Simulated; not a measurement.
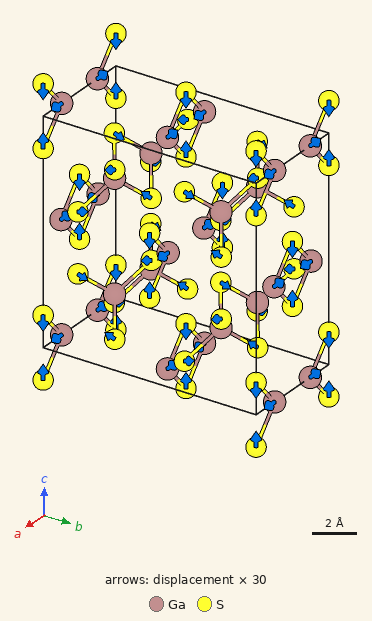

A relaxation of solid Ga2S3 (built on the K2P3-69 type type). The starting structure is drawn; blue arrows show the displacements (the part carried along by the change of the cell is left out), magnified 30 times.

Style: ball-and-stick. Shown: the conventional cell (4 times the calculation's cell), from a free direction. Lengths and directions refer to the drawn axes.

Computed with DFT, r2SCAN+rVV10, plane waves, PAW. Set-up: plane-wave cutoff 500 eV; k-point mesh 6 × 6 × 6; occupations fermi dirac; smearing width 0.03 eV; no spin polarisation; cell and atoms relaxed; force threshold 0.01 eV/Å; at most 120 steps.

Describe the change and its energy.

The energy falls by 2.2 meV per atom in 5 accepted moves (7 points after the start). Largest force component: 0.24 eV/Å at the start, 0.00073 eV/Å at the end. The pressure goes from 0.03 to 0.00 GPa. The line search rejected the trial step at point 3 of the run, counted from 0. At 1 point the geometry stayed and the basis and grid were re-selected for the new cell (energy shift of less than 0.05 meV per atom at most each time). The largest moves relative to the cell, 0.030 Å, are those of Ga atoms. By element the largest moves are Ga 0.030 Å, S 0.029 Å. Cell: a 5.971 → 6.012 Å (+0.7 %), b 11.803 → 11.587 Å (−1.8 %), c 12.020 → 12.215 Å (+1.6 %). Volume +0.4 %. Some distances before and after: Ga–S 2.267 → 2.252 Å. Bond angles that change, for instance: S–Ga–S 126.9° → 129.0°. The space group stays Fmmm (No. 69).

Run time: the r2SCAN+rVV10 relaxation behind this (10 atoms in its input) took 3.9 min on 4 threads of Arm Neoverse V1, with a peak memory of 2 GiB. The command was `dft run input.yaml --threads 4 --pin off --max-ram 4608MiB --backend cpu --events-out ev --progress --plain --runs-dir out`. The host was shared with other jobs. The program was a development build.
